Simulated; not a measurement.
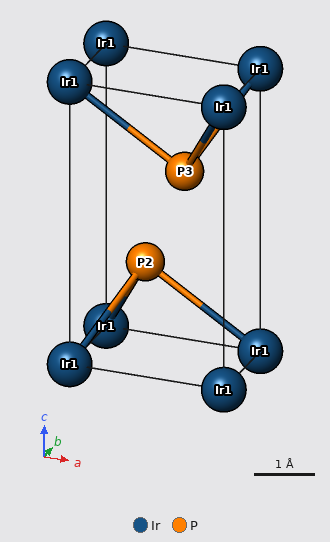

The input geometry (ball-and-stick view of the cell of the calculation, seen slightly off an axis; atoms are numbered from 1 in the order of the input). Near neighbours in the crystal (not all of them lie inside the picture): Ir has 6 P at 2.45 Å; P has 3 Ir at 2.45 Å.

**Run report: IrP2, geometry relaxation (part 1 of 2)**

The run: geometry relaxation of IrP2 (P-3m1, 3 atoms in the cell). Method and program: DFT PBE, scalar-relativistic, plane waves, PAW, no spin polarisation.

The structure was built on a prototype by a generator; it need not be a known phase. It belongs to a series of runs on one base structure; here: volume × 1.070. Figures and captions count atoms from 1; the log counts them from 0 in places.

## Input
```yaml
crystal:
  lattice:
    - [3.3973284539, 0.0, 0.0]
    - [-1.698664227, 2.9421727461, 0.0]
    - [0.0, 0.0, 4.8323153973]
  atoms:
    - { symbol: Ir, position: [0.0, 0.0, 0.0] }
    - { symbol: P, position: [0.3333333333, 0.6666666667, 0.3021027679] }
    - { symbol: P, position: [0.6666666667, 0.3333333333, 0.6978972321] }
basis:
  ecutwfc: 420
  ecutrho_ratio: 4
kpoints:
  mp_grid: { grid: [12, 12, 8] }
hamiltonian:
  xc: pbe
scf:
  occupations: { method: gaussian, width: 0.05 }
output:
  forces: true
  stress: true
  eigenvalues: true
relax:
  f_tol: 0.01
  max_steps: 40
  cell: { stress_tol: 0.1, fix: [volume] }
```

Launch command:
```bash
dft run input.yaml --threads 2 --pin off --max-ram 2662MiB --backend cpu --events-out ev --progress --plain --runs-dir out
```

## The program's output
```
Engine: dft, aarch64-unknown-linux-gnu
Pseudopotentials: kind: paw
Pseudopotential: Ir, paw, valence charge 17, recommended cutoff 420 eV (normal), Ir.paw
Pseudopotential: P, paw, valence charge 5, recommended cutoff 420 eV (normal), P.paw
Functional definition: PBE
  parameter kappa = 0.804
  parameter beta = 0.06672455060314922
  exchange = pbe_x(kappa = kappa, mu = beta*pi^2/3)
  correlation = pbe_c(beta = beta)
Crystal: 3 atoms, lattice volume = 48.302 Å³
Basis set: ecut = 420 eV, 917 PW (Γ), exchange–correlation on 48×48×72 points (8 copies of the dense FFT grid, shifted against one another)
Bands: 18, of which v1, the nominal top of the filled ones, is band 14 counted from 1 (13 counted from 0)
Symmetry: 12 space group operations
Space group: P-3m1 (ITA 164), of the structure as read, at distance tolerance 3.6e-5 Å
k-points: 131 of 1152
Non-local potential: Ir, projectors of the file, l = 0: 3, l = 1: 2, l = 2: 2, l = 3: 1
Non-local potential: P, projectors of the file, l = 0: 2, l = 1: 2, l = 2: 2
PAW form: soft (Blöchl's): semilocal exchange-correlation on the pseudo side does not see the compensation charge
PAW one-centre angular grid: Ir, 590 points (default); XC on 64 Gauss nodes
PAW one-centre angular grid: P, 110 points (default); XC on 64 Gauss nodes
Initial density: superposition of atomic densities (neutral atoms: chi_scale 0, normalization atom), corrected by the library's trained network
Initial wavefunctions: pseudopotential atomic-orbital guess
Functional: x = pbe(κ = 0.804, μ = 0.2195149727645171), c = pbe(β = 0.06672455060314922)
SCF iter   1: F=—  HF=-13446.899991 eV  |F-HF|=—  |Δ(HF+E_count)|=         —  Δρ=7.45e-3  dr2=5.26e-2  ethr=1.77e-3  ⟨swp⟩=6.0  Hψ=12751  notcnv=0
preconditioner: auto → none  [metal: Δε(μ)=0.032 eV  Ē_g=8.343 eV  σ=0.050 eV  W_gap=0.35  n_scr=8 (ndim 8)  ℏωp=23.3 eV  f_vac=0.000  D(μ)=1.98/eV (n_scr^D=22)  sad-step TF]
SCF iter   2: F=—  HF=-13446.897623 eV  |F-HF|=—  |Δ(HF+E_count)|=   2.37e-3  Δρ=5.38e-3  dr2=3.22e-2  ethr=1.95e-4  ⟨swp⟩=1.7  Hψ=3582  notcnv=0  defer=4
SCF iter   3: F=—  HF=-13446.893209 eV  |F-HF|=—  |Δ(HF+E_count)|=   4.41e-3  Δρ=6.61e-4  dr2=1.63e-4  ethr=1.19e-4  ⟨swp⟩=2.2  Hψ=2874  notcnv=0  defer=4
SCF iter   4: F=—  HF=-13446.893236 eV  |F-HF|=—  |Δ(HF+E_count)|=   2.68e-5  Δρ=2.76e-4  dr2=1.15e-4  ethr=6.03e-7  ⟨swp⟩=2.0  Hψ=3553  notcnv=0  defer=4
SCF iter   5: F=—  HF=-13446.893210 eV  |F-HF|=—  |Δ(HF+E_count)|=   2.60e-5  Δρ=7.28e-5  dr2=2.18e-6  ethr=4.27e-7  ⟨swp⟩=2.0  Hψ=3273  notcnv=0  defer=4
SCF iter   6: F=—  HF=-13446.893215 eV  |F-HF|=—  |Δ(HF+E_count)|=   4.84e-6  Δρ=1.44e-5  dr2=2.77e-8  ethr=3.70e-10  ⟨swp⟩=6.2  Hψ=12498  notcnv=0
SCF iter   7: F=-13446.893215 eV  HF=-13446.893215 eV  |F-HF|=2.55e-9  |Δ(HF+E_count)|=   8.34e-8  Δρ=2.45e-6  dr2=8.70e-10  ethr=1.03e-10  ⟨swp⟩=2.1  Hψ=8200  notcnv=0
SCF 1 converged in 7 iterations: F = -13446.893215 eV  dr2 = 8.70e-10
  greatest PAW one-centre occupation: 1.000 electrons in one spin orbital (limit 2), on the Ir atom at site 0 (counted from 0), in its partial waves of l = 0
relax step   1: F+E_penalty+E_count = -13446.89321486 eV  Δ(F+E_penalty+E_count) = +0.000e0 eV  max|allowed force component| = 3.124e-1 eV/Å  Δτ_max = 0.0000 Å  P = -6.933 GPa  Ω = 48.302 Å³  fix = [volume]  reactions: volume -6.933 GPa  (7 SCF iters, dr2 threshold 1.00e-7 eV, accepted)
Initial density: handed on by an earlier stage of this run
Initial wavefunctions: those handed on with the density
iter 1 solved again at ethr=2.92e-6 eV; its pass at ethr=3.10e-3 eV (dr2=7.89e-4 eV) is discarded
SCF iter   1: F=—  HF=-13446.903010 eV  |F-HF|=—  |Δ(HF+E_count)|=         —  Δρ=1.17e-3  dr2=8.17e-4  ethr=2.92e-6  ⟨swp⟩=2.8  Hψ=14547  notcnv=0
preconditioner: auto → none  [metal: Δε(μ)=0.004 eV  Ē_g=8.369 eV  σ=0.050 eV  W_gap=0.05  n_scr=8 (ndim 8)  ℏωp=23.3 eV  f_vac=0.000  D(μ)=2.28/eV (n_scr^D=22)]
SCF iter   2: F=—  HF=-13446.902920 eV  |F-HF|=—  |Δ(HF+E_count)|=   9.06e-5  Δρ=5.71e-4  dr2=9.89e-5  ethr=2.92e-6  ⟨swp⟩=2.2  Hψ=3364  notcnv=0
SCF iter   3: F=—  HF=-13446.902927 eV  |F-HF|=—  |Δ(HF+E_count)|=   6.94e-6  Δρ=2.12e-4  dr2=2.44e-5  ethr=3.66e-7  ⟨swp⟩=2.3  Hψ=3431  notcnv=0
iter 4 did not close the SCF: its close was put off for the readings that it lacked (scf_convergence_deferred on its scf_iter line)
SCF iter   4: F=-13446.902926 eV  HF=-13446.902926 eV  |F-HF|=3.91e-8  |Δ(HF+E_count)|=   9.23e-7  Δρ=1.91e-5  dr2=1.06e-7  ethr=9.02e-8  ⟨swp⟩=2.2  Hψ=3256  notcnv=0
iter 5 did not close the SCF: its close was put off for the readings that it lacked (scf_convergence_deferred on its scf_iter line)
SCF iter   5: F=-13446.902926 eV  HF=-13446.902926 eV  |F-HF|=1.43e-9  |Δ(HF+E_count)|=   6.31e-8  Δρ=3.08e-6  dr2=2.09e-9  ethr=3.91e-10  ⟨swp⟩=2.0  Hψ=3567  notcnv=0
SCF iter   6: F=-13446.902926 eV  HF=-13446.902926 eV  |F-HF|=6.55e-11  |Δ(HF+E_count)|=   1.77e-9  Δρ=5.65e-7  dr2=7.12e-11  ethr=7.73e-12  ⟨swp⟩=2.8  Hψ=9035  notcnv=0
SCF 2 converged in 6 iterations: F = -13446.902926 eV  dr2 = 7.12e-11
relax step   2: F+E_penalty+E_count = -13446.90292572 eV  Δ(F+E_penalty+E_count) = -9.711e-3 eV  max|allowed force component| = 1.555e-1 eV/Å  Δτ_max = 0.0205 Å  P = -5.456 GPa  Ω = 48.302 Å³  energy of the carried Pulay correction = +4.167e-18 eV  fix = [volume]  reactions: volume -5.456 GPa  (6 SCF iters, dr2 threshold 3.00e-7 eV, accepted)
iter 1 solved again at ethr=2.72e-6 eV; its pass at ethr=3.10e-3 eV (dr2=7.36e-4 eV) is discarded
SCF iter   1: F=—  HF=-13446.905300 eV  |F-HF|=—  |Δ(HF+E_count)|=         —  Δρ=1.49e-3  dr2=8.40e-4  ethr=2.72e-6  ⟨swp⟩=2.1  Hψ=16357  notcnv=0
preconditioner: auto → none  [metal: Δε(μ)=0.016 eV  Ē_g=8.421 eV  σ=0.050 eV  W_gap=0.18  n_scr=8 (ndim 8)  ℏωp=23.3 eV  f_vac=0.000  D(μ)=1.92/eV (n_scr^D=22)]
SCF iter   2: F=—  HF=-13446.905260 eV  |F-HF|=—  |Δ(HF+E_count)|=   4.04e-5  Δρ=7.32e-4  dr2=1.33e-4  ethr=2.72e-6  ⟨swp⟩=2.4  Hψ=3259  notcnv=0
SCF iter   3: F=—  HF=-13446.905279 eV  |F-HF|=—  |Δ(HF+E_count)|=   1.92e-5  Δρ=2.12e-4  dr2=2.52e-5  ethr=4.91e-7  ⟨swp⟩=2.4  Hψ=3499  notcnv=0
iter 4 did not close the SCF: its close was put off for the readings that it lacked (scf_convergence_deferred on its scf_iter line)
SCF iter   4: F=-13446.905277 eV  HF=-13446.905277 eV  |F-HF|=6.36e-8  |Δ(HF+E_count)|=   2.23e-6  Δρ=2.45e-5  dr2=1.32e-7  ethr=9.35e-8  ⟨swp⟩=2.2  Hψ=3355  notcnv=0
iter 5 did not close the SCF: its close was put off for the readings that it lacked (scf_convergence_deferred on its scf_iter line)
SCF iter   5: F=-13446.905277 eV  HF=-13446.905277 eV  |F-HF|=3.28e-9  |Δ(HF+E_count)|=   8.73e-8  Δρ=4.39e-6  dr2=3.37e-9  ethr=4.89e-10  ⟨swp⟩=2.0  Hψ=3632  notcnv=0
SCF iter   6: F=-13446.905277 eV  HF=-13446.905277 eV  |F-HF|=1.82e-12  |Δ(HF+E_count)|=   3.57e-9  Δρ=3.31e-7  dr2=3.56e-11  ethr=1.25e-11  ⟨swp⟩=3.2  Hψ=9401  notcnv=0
SCF 3 converged in 6 iterations: F = -13446.905277 eV  dr2 = 3.56e-11
relax step   3: F+E_penalty+E_count = -13446.90527707 eV  Δ(F+E_penalty+E_count) = -2.351e-3 eV  max|allowed force component| = 3.814e-2 eV/Å  Δτ_max = 0.0233 Å  P = -3.740 GPa  Ω = 48.302 Å³  fix = [volume]  reactions: volume -3.740 GPa  (6 SCF iters, dr2 threshold 3.00e-7 eV, accepted)
iter 1 solved again at ethr=5.63e-7 eV; its pass at ethr=3.10e-3 eV (dr2=1.52e-4 eV) is discarded
SCF iter   1: F=—  HF=-13446.906147 eV  |F-HF|=—  |Δ(HF+E_count)|=         —  Δρ=5.17e-4  dr2=7.06e-5  ethr=5.63e-7  ⟨swp⟩=3.2  Hψ=15187  notcnv=0
preconditioner: auto → none  [metal: Δε(μ)=0.025 eV  Ē_g=8.407 eV  σ=0.050 eV  W_gap=0.27  n_scr=8 (ndim 8)  ℏωp=23.3 eV  f_vac=0.000  D(μ)=2.10/eV (n_scr^D=22)]
SCF iter   2: F=—  HF=-13446.906147 eV  |F-HF|=—  |Δ(HF+E_count)|=   1.33e-7  Δρ=2.48e-4  dr2=1.17e-5  ethr=2.61e-7  ⟨swp⟩=2.0  Hψ=3092  notcnv=0
SCF iter   3: F=—  HF=-13446.906150 eV  |F-HF|=—  |Δ(HF+E_count)|=   3.11e-6  Δρ=5.91e-5  dr2=2.05e-6  ethr=4.34e-8  ⟨swp⟩=2.4  Hψ=3540  notcnv=0
iter 4 did not close the SCF: its close was put off for the readings that it lacked (scf_convergence_deferred on its scf_iter line)
SCF iter   4: F=-13446.906150 eV  HF=-13446.906150 eV  |F-HF|=7.71e-9  |Δ(HF+E_count)|=   2.71e-7  Δρ=1.15e-5  dr2=2.60e-8  ethr=7.60e-9  ⟨swp⟩=2.1  Hψ=3374  notcnv=0
iter 5 did not close the SCF: its close was put off for the readings that it lacked (scf_convergence_deferred on its scf_iter line)
SCF iter   5: F=-13446.906150 eV  HF=-13446.906150 eV  |F-HF|=4.07e-10  |Δ(HF+E_count)|=   1.21e-8  Δρ=1.78e-6  dr2=5.08e-10  ethr=9.62e-11  ⟨swp⟩=2.0  Hψ=3557  notcnv=0
SCF iter   6: F=-13446.906150 eV  HF=-13446.906150 eV  |F-HF|=1.82e-12  |Δ(HF+E_count)|=  4.75e-10  Δρ=1.90e-7  dr2=5.73e-12  ethr=1.88e-12  ⟨swp⟩=2.4  Hψ=8778  notcnv=0
SCF 4 converged in 6 iterations: F = -13446.906150 eV  dr2 = 5.73e-12
relax step   4: F+E_penalty+E_count = -13446.90614999 eV  Δ(F+E_penalty+E_count) = -8.729e-4 eV  max|allowed force component| = 9.292e-3 eV/Å  Δτ_max = 0.0053 Å  P = -4.115 GPa  Ω = 48.302 Å³  fix = [volume]  reactions: volume -4.115 GPa  (6 SCF iters, dr2 threshold 3.00e-7 eV, accepted)
Initial wavefunctions: pseudopotential atomic-orbital guess (no wavefunctions were taken with the density)
iter 1 solved again at ethr=3.14e-8 eV; its pass at ethr=3.10e-3 eV (dr2=8.49e-6 eV) is discarded
SCF iter   1: F=—  HF=-13446.906143 eV  |F-HF|=—  |Δ(HF+E_count)|=         —  Δρ=3.61e-5  dr2=1.39e-8  ethr=3.14e-8  ⟨swp⟩=3.9  Hψ=20027  notcnv=0
preconditioner: auto → none  [metal: Δε(μ)=0.024 eV  Ē_g=8.407 eV  σ=0.050 eV  W_gap=0.26  n_scr=8 (ndim 8)  ℏωp=23.3 eV  f_vac=0.000  D(μ)=2.09/eV (n_scr^D=22)]
SCF iter   2: F=—  HF=-13446.906150 eV  |F-HF|=—  |Δ(HF+E_count)|=   6.93e-6  Δρ=1.80e-5  dr2=3.40e-9  ethr=5.16e-11  ⟨swp⟩=2.2  Hψ=3985  notcnv=0
iter 3 did not close the SCF: its close was put off for the readings that it lacked (scf_convergence_deferred on its scf_iter line)
SCF iter   3: F=-13446.906151 eV  HF=-13446.906151 eV  |F-HF|=2.96e-10  |Δ(HF+E_count)|=   1.00e-6  Δρ=3.93e-7  dr2=3.02e-11  ethr=1.26e-11  ⟨swp⟩=1.1  Hψ=2371  notcnv=0
iter 4 did not close the SCF: its close was put off for the readings that it lacked (scf_convergence_deferred on its scf_iter line)
SCF iter   4: F=-13446.906151 eV  HF=-13446.906151 eV  |F-HF|=3.64e-12  |Δ(HF+E_count)|=  3.02e-10  Δρ=8.04e-8  dr2=2.54e-12  ethr=1.00e-12  ⟨swp⟩=1.2  Hψ=2401  notcnv=0
iter 5 did not close the SCF: its close was put off for the readings that it lacked (scf_convergence_deferred on its scf_iter line)
SCF iter   5: F=-13446.906151 eV  HF=-13446.906151 eV  |F-HF|=1.09e-11  |Δ(HF+E_count)|=  7.28e-12  Δρ=3.80e-8  dr2=4.82e-13  ethr=1.00e-12  ⟨swp⟩=1.1  Hψ=2371  notcnv=0
iter 6 did not close the SCF: its close was put off for the readings that it lacked (scf_convergence_deferred on its scf_iter line)
SCF iter   6: F=-13446.906151 eV  HF=-13446.906151 eV  |F-HF|=7.28e-12  |Δ(HF+E_count)|=  3.64e-12  Δρ=3.60e-9  dr2=7.26e-15  ethr=1.00e-12  ⟨swp⟩=1.0  Hψ=2365  notcnv=0
SCF iter   7: F=-13446.906151 eV  HF=-13446.906151 eV  |F-HF|=0.00e0  |Δ(HF+E_count)|=  1.82e-12  Δρ=9.44e-10  dr2=1.81e-16  ethr=1.00e-12  ⟨swp⟩=3.0  Hψ=7693  notcnv=0
SCF 5 converged in 7 iterations: F = -13446.906151 eV  dr2 = 1.81e-16
relax step   5: F+E_penalty+E_count = -13446.90615062 eV  Δ(F+E_penalty+E_count) = -6.281e-7 eV  max|allowed force component| = 9.293e-3 eV/Å  Δτ_max = 0.0000 Å  P = -4.114 GPa  Ω = 48.302 Å³  fix = [volume]  reactions: volume -4.114 GPa  stress off target by 5.44e-2 GPa on what of the cell is left free  SCF on the basis re-selected at this cell (its energy is not comparable with the rows above)  (7 SCF iters)
```

Timing: the PBE fixed-volume relaxation behind this (3 atoms in its input) took 17 s on 2 threads of Arm Neoverse V2, with a peak memory of 0.4 GiB. The host was shared, so the time is rough. The program was a development build.
